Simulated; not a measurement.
# Two runs on Bi

System: Bi (Fm-3m, 1 atom in the cell).
Method of run A: DFT PBE, scalar-relativistic, plane waves, PAW, no spin polarisation.

The structure was made by a generator; it need not be a known phase. Text and figures count atoms from 1; the logs count them from 0 in places.

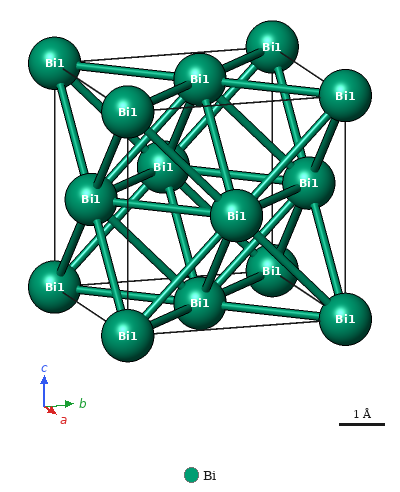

**Figure 1.** The input geometry (ball-and-stick view of the cell 4 times as large as that of the calculation, set on its symmetry axes, seen slightly off an axis; atoms are numbered from 1 in the order of the input). Near neighbours in the crystal (not all of them lie inside the picture): Bi has 12 Bi at 3.69 Å.

The input, run A:
```yaml
crystal:
  lattice:
    - [0.0, 2.605758931, 2.605758931]
    - [2.605758931, 0.0, 2.605758931]
    - [2.605758931, 2.605758931, 0.0]
  atoms:
    - { symbol: Bi, position: [0.0, 0.0, 0.0] }
basis:
  ecutwfc: 420
  ecutrho_ratio: 4
kpoints:
  mp_grid: { grid: [6, 6, 6] }
hamiltonian:
  xc: pbe
scf:
  occupations: { method: gaussian, width: 0.05 }
output:
  forces: true
  stress: true
  eigenvalues: true
```

Hardware: 4 threads of an Arm (aarch64) CPU, shared host.

Output, shortened to warnings, some set-up lines, iterations and results (run A):
```
Basis set: ecut = 420 eV, 701 PW (Γ), exchange–correlation on 50×50×50 points (8 copies of the dense FFT grid, shifted against one another)
Symmetry: 48 space group operations
k-points: 16 of 216
Initial density: superposition of atomic densities (neutral atoms: chi_scale 0, normalization atom), corrected by the library's trained network
[...]
SCF iter   1: F=—  HF=-12396.350568 eV  |F-HF|=—  |Δ(HF+E_count)|=         —  Δρ=1.15e-3  dr2=3.27e-4  ethr=1.77e-3  ⟨swp⟩=5.8  Hψ=1125  notcnv=0
SCF iter   2: F=—  HF=-12396.350233 eV  |F-HF|=—  |Δ(HF+E_count)|=   3.35e-4  Δρ=5.50e-4  dr2=5.81e-5  ethr=2.18e-6  ⟨swp⟩=2.2  Hψ=447  notcnv=0
SCF iter   3: F=—  HF=-12396.350325 eV  |F-HF|=—  |Δ(HF+E_count)|=   9.21e-5  Δρ=2.77e-4  dr2=1.37e-5  ethr=3.87e-7  ⟨swp⟩=2.9  Hψ=301  notcnv=0
SCF iter   4: F=—  HF=-12396.350352 eV  |F-HF|=—  |Δ(HF+E_count)|=   2.74e-5  Δρ=4.14e-5  dr2=4.27e-7  ethr=9.12e-8  ⟨swp⟩=2.0  Hψ=217  notcnv=0
SCF iter   5: F=-12396.350353 eV  HF=-12396.350353 eV  |F-HF|=5.88e-8  |Δ(HF+E_count)|=   1.61e-7  Δρ=1.57e-5  dr2=5.60e-8  ethr=2.85e-9  ⟨swp⟩=2.8  Hψ=297  notcnv=0
SCF iter   6: F=-12396.350353 eV  HF=-12396.350353 eV  |F-HF|=1.09e-11  |Δ(HF+E_count)|=   3.12e-8  Δρ=6.55e-7  dr2=4.96e-11  ethr=3.73e-10  ⟨swp⟩=5.7  Hψ=926  notcnv=0
SCF 1 converged in 6 iterations: F = -12396.350353 eV  dr2 = 4.96e-11
SCF converged after 6 iterations
Free energy (F): -12396.350353 eV
Harris-Foulkes:  -12396.350353 eV  (|F-HF|=1.09e-11)
Internal energy: -12396.347373 eV  (E = F + TS)
E sigma→0 (E₀):  -12396.348863 eV
Entropy (-TS):   -0.002980 eV (-2.980 meV/atom)
Fermi energy:    10.062396 eV
--- Per-component energies (eV) ---
  E_band       = -109.995355
  E_kinetic    = 300.117890
  E_local      = -1494.600925  (includes V_loc(G=0)·N_el)
  E_nonlocal   = 559.949359
  E_hartree    = 476.858480
  E_xc         = -150.499722
  E_vxc        = -143.133528  (∫ρ·V_xc dr)
  E_paw        = -10663.003017  (= ΣΔE_a)
  E_vpaw       = -286.044540  (= ΣTr[D̂ρ^β])
  E_aug_tail   = -0.000437  (compensation charges beyond the density's cutoff)
  E_ewald      = -1425.169000
  E_smearing   = -0.002980  (= −TS)
  E_closure    = -0.000000  (closes the sum)
  Σ components = -12396.350353   (vs F -12396.350353, Δ=0.00e0)
--- Forces (eV/Å), atoms counted from 1 ---
  atom   1  Bi    -0.00000000     0.00000000    -0.00000000
  max |Σ_I F_I| component: 1.73e-31 eV/Å
--- Stress (GPa, compression-positive) ---
       -4.700637       0.000000      -0.000000
       -0.000000      -4.700637      -0.000000
       -0.000000       0.000000      -4.700637
  P = ⅓ Tr σ = -4.7006 GPa (-47.006 kbar)
```

The input of run B differs as follows (lines with − go, lines with + come):
```diff
-    - [0.0, 2.605758931, 2.605758931]
-    - [2.605758931, 0.0, 2.605758931]
-    - [2.605758931, 2.605758931, 0.0]
+    - [0.0, 2.508138785, 2.508138785]
+    - [2.508138785, 0.0, 2.508138785]
+    - [2.508138785, 2.508138785, 0.0]
```

What does this change do to the results?

With the same functional and potentials, run B lies 61.2 meV per atom lower. The pressure goes from −4.70 to 0.14 GPa. The volume per atom goes from 35.39 to 31.56 Å³. The number of SCF iterations is the same. The plane waves at Γ go from 701 to 609.

Output, shortened to warnings, some set-up lines, iterations and results (run B):
```
Basis set: ecut = 420 eV, 609 PW (Γ), exchange–correlation on 48×48×48 points (8 copies of the dense FFT grid, shifted against one another)
Symmetry: 48 space group operations
k-points: 16 of 216
Initial density: superposition of atomic densities (neutral atoms: chi_scale 0, normalization atom), corrected by the library's trained network
[...]
SCF iter   1: F=—  HF=-12396.412045 eV  |F-HF|=—  |Δ(HF+E_count)|=         —  Δρ=1.03e-3  dr2=2.27e-4  ethr=1.77e-3  ⟨swp⟩=5.7  Hψ=1104  notcnv=0
SCF iter   2: F=—  HF=-12396.411512 eV  |F-HF|=—  |Δ(HF+E_count)|=   5.33e-4  Δρ=4.80e-4  dr2=4.59e-5  ethr=1.51e-6  ⟨swp⟩=2.3  Hψ=444  notcnv=0  defer=1
SCF iter   3: F=—  HF=-12396.411517 eV  |F-HF|=—  |Δ(HF+E_count)|=   4.66e-6  Δρ=2.39e-4  dr2=9.74e-6  ethr=3.06e-7  ⟨swp⟩=2.9  Hψ=309  notcnv=0  defer=1
SCF iter   4: F=—  HF=-12396.411531 eV  |F-HF|=—  |Δ(HF+E_count)|=   1.38e-5  Δρ=5.27e-5  dr2=5.71e-7  ethr=6.50e-8  ⟨swp⟩=2.0  Hψ=217  notcnv=0  defer=1
SCF iter   5: F=-12396.411531 eV  HF=-12396.411531 eV  |F-HF|=5.44e-8  |Δ(HF+E_count)|=   4.21e-7  Δρ=1.56e-5  dr2=5.68e-8  ethr=3.81e-9  ⟨swp⟩=2.7  Hψ=286  notcnv=0  defer=1
SCF iter   6: F=-12396.411531 eV  HF=-12396.411531 eV  |F-HF|=9.80e-10  |Δ(HF+E_count)|=   2.58e-8  Δρ=2.09e-6  dr2=8.70e-10  ethr=3.79e-10  ⟨swp⟩=5.1  Hψ=885  notcnv=0
SCF 1 converged in 6 iterations: F = -12396.411531 eV  dr2 = 8.70e-10
SCF converged after 6 iterations
Free energy (F): -12396.411531 eV
Harris-Foulkes:  -12396.411531 eV  (|F-HF|=9.80e-10)
Internal energy: -12396.408547 eV  (E = F + TS)
E sigma→0 (E₀):  -12396.410039 eV
Entropy (-TS):   -0.002984 eV (-2.984 meV/atom)
Fermi energy:    11.850925 eV
--- Per-component energies (eV) ---
  E_band       = -85.322217
  E_kinetic    = 301.718973
  E_local      = -1409.492062  (includes V_loc(G=0)·N_el)
  E_nonlocal   = 560.002612
  E_hartree    = 446.322017
  E_xc         = -151.383201
  E_vxc        = -144.333122  (∫ρ·V_xc dr)
  E_paw        = -10662.937959  (= ΣΔE_a)
  E_vpaw       = -285.861120  (= ΣTr[D̂ρ^β])
  E_aug_tail   = -0.000426  (compensation charges beyond the density's cutoff)
  E_ewald      = -1480.638500
  E_smearing   = -0.002984  (= −TS)
  E_closure    = -0.000000  (closes the sum)
  Σ components = -12396.411531   (vs F -12396.411531, Δ=0.00e0)
--- Forces (eV/Å), atoms counted from 1 ---
  atom   1  Bi    -0.00000000     0.00000000     0.00000000
  max |Σ_I F_I| component: 2.63e-31 eV/Å
--- Stress (GPa, compression-positive) ---
        0.138339       0.000000      -0.000000
        0.000000       0.138339      -0.000000
       -0.000000       0.000000       0.138339
  P = ⅓ Tr σ = 0.1383 GPa (1.383 kbar)
```

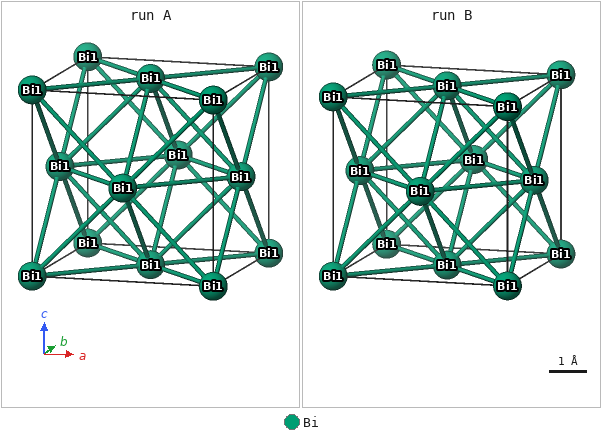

**Figure 2.** The two input geometries at one scale (ball-and-stick view of the cell 4 times as large as that of the calculation, set on its symmetry axes, seen slightly off an axis). No atom moves by more than 0.005 Å relative to the cell. The volume changes by −10.8 %, with a = b = c 5.212 → 5.016 Å (−3.7 %). Among the contacts that change: Bi1–Bi1 3.685 → 3.547 Å.

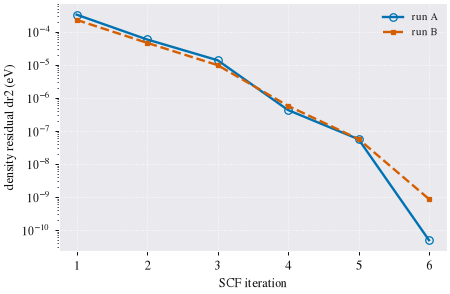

**Figure 3.** Convergence of the two runs: density residual dr2 against the SCF iteration. Run A takes 6 iterations in all, and run B takes 6.

The two runs side by side:

```tsv
quantity	run A	run B
outcome	converged	converged
free energy per atom (eV)	−12396.3504	−12396.4115
energy per atom, smearing taken to zero (eV)	−12396.3489	−12396.4100
gap on the mesh (eV)	0.00	0.00
pressure (GPa)	−4.70	0.14
volume per atom (Å³)	35.39	31.56
largest force (eV/Å)	0.000	0.000
SCF iterations	6	6
irreducible k-points	16	16
plane waves at Γ	701	609
```

For both runs: Spin–orbit coupling is left out, which matters for Bi.

Timing: of two timed runs behind this (PBE single point), the shorter took 0.22 s of wall time and the longer 0.25 s, on 4 threads (processor not recorded). The program was a development build.
